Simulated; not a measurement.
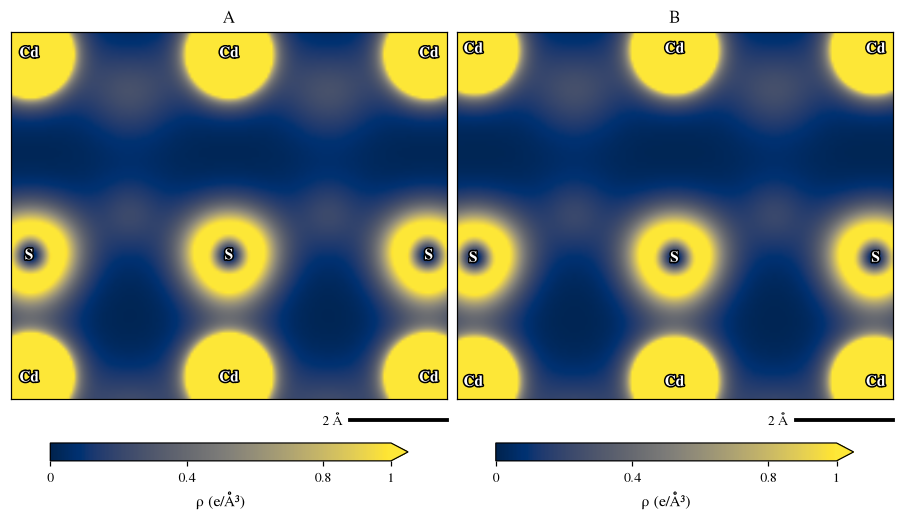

CdS. The valence pseudo-density of two cells that differ in size and shape, on the (010) plane of each (indices in the axes of the calculation cell), at one length scale and on one colour scale: B has 25.6 Å³ an atom and A 24.6.

All numbers below come from an electronic-structure code, DFT, PBE, plane-wave PAW, default files, scalar-relativistic, frozen cores.

Core electrons are frozen (PAW), and the valence fields are smoothed inside the atomic spheres.

The larger cell:

```cif
data_structure
_symmetry_space_group_name_H-M 'P 1'
_symmetry_Int_Tables_number 1
_cell_length_a 4.1500
_cell_length_b 4.1500
_cell_length_c 6.8717
_cell_angle_alpha 90.000
_cell_angle_beta 90.000
_cell_angle_gamma 120.000
_cell_volume 102.49
loop_
_atom_site_label
_atom_site_type_symbol
_atom_site_fract_x
_atom_site_fract_y
_atom_site_fract_z
_atom_site_occupancy
Cd1 Cd 0.33333 0.66667 0.00116 1
Cd2 Cd 0.66667 0.33333 0.50116 1
S1 S 0.33333 0.66667 0.37384 1
S2 S 0.66667 0.33333 0.87384 1
```

The smaller cell: a = 4.122 Å, b = 4.122 Å, c = 6.692 Å, α = 90.00°, β = 90.00°, γ = 120.00°.

Question: What does the compression do to the bonding and the properties?

Answer: From the larger cell to the smaller, Cd–S goes from 2.56 to 2.52 Å, and the density at its midpoint from 0.4 to 0.42 e/Å³; the pressure goes from 0.9 to 3.4 GPa; the Kohn–Sham gap goes from 1.1 eV to 1.2 eV.

Timing: of two timed runs behind this (inputs of 4 atoms), the shorter needed 64 s of wall time and the longer 1.7 min, on one thread of Intel Xeon at 2.5 GHz (Skylake/Cascade Lake). Launch command: `dft run input.yaml --threads 1 --pin off --max-ram 3072MiB --backend cpu --events-out ev --progress --plain --runs-dir out`. The hosts were shared, and the program was a development build.
